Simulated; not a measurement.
System: Ca, space group Fm-3m (No. 225) (one of a set of cubic test structures, which need not be the stable phase).

Method: equation of state of a cubic crystal from periodic Kohn-Sham density functional theory without spin, third-order Birch-Murnaghan fit to the free energies; pressure corrected for the finite basis (development build). Level: HSE06.

structure type fcc; atoms in cell 1; space group number 225; lattice centring face-centred primitive; k mesh 6×6×6; occupation method Fermi–Dirac; occupation width 0.1 eV; wave cutoff 420 eV; datasets soft-1 PAW; density tolerance 1e-10 eV; bands 9; density cutoff ratio 4; search for lower states default; exchange singularity regularized.

Predict the energy above the lowest point against volume. The volume takes the values 38.69, 39.95, 41.21, 42.47, 43.73 Å³/atom.

A third-order Birch–Murnaghan fit gives V0 = 43.62 Å³/atom, B0 = 16.5 GPa and B′ = 3.5. The energy above the lowest point falls from 34.4 meV/atom at volume 38.69 Å³/atom to 0.0 meV/atom at 43.73 Å³/atom.

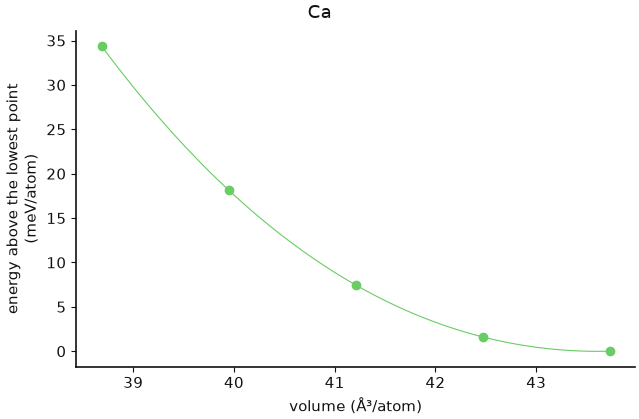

Note: modest k-mesh, values are not fully converged in k.
